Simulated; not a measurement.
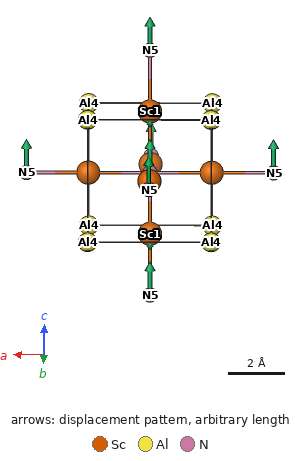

One vibrational mode of crystalline Sc₃AlN (a generated structure) at the zone centre. Displacements are drawn as green arrows; their common scale and sign are arbitrary. A ball-and-stick model of the cell of the calculation, seen from a free direction.

Theory: DFT PBE, scalar-relativistic, plane waves, PAW.

The input:
```yaml
crystal:
  lattice:
    - [4.4175728337, 0.0, 0.0]
    - [0.0, 4.4175728337, 0.0]
    - [0.0, 0.0, 4.4175728337]
  atoms:
    - { symbol: Sc, position: [0.5, 0.5, 0.0] }
    - { symbol: Sc, position: [0.0, 0.5, 0.5] }
    - { symbol: Sc, position: [0.5, 0.0, 0.5] }
    - { symbol: Al, position: [0.0, 0.0, 0.0] }
    - { symbol: "N", position: [0.5, 0.5, 0.5] }
basis:
  ecutwfc: 420
kpoints:
  mp_grid: { grid: [8, 8, 8] }
hamiltonian:
  xc: pbe
scf:
  occupations: { method: fermi_dirac, width: 0.15 }
output:
  eigenvalues: true
phonons:
  method: dfpt
  eigenvectors: true
```

Run as
```bash
dft run input.yaml --threads 2 --pin off --max-ram 7168MiB --backend cpu --events-out ev --progress --plain --runs-dir out
```

The frequencies depend somewhat on the k-mesh and the smearing.

Question: Describe the mode and give its frequency.

Answer: This is the T₁u mode (triply degenerate; one member of the set is drawn) at 60.0 meV, the highest optical level, infrared-active by symmetry. All motion is along c; it stretches the shortest N–Sc bonds (2.21 Å); the kinetic energy is shared as N 83 %, Sc 16 %, Al 1 %. The crystal is a metal, so free carriers screen the infrared response.

Cost: the PBE phonon run behind this took 76 s (wall time) on 2 threads of Arm Neoverse V2, with a peak memory of 1.3 GiB. The host was shared with other jobs. The program was a development build.
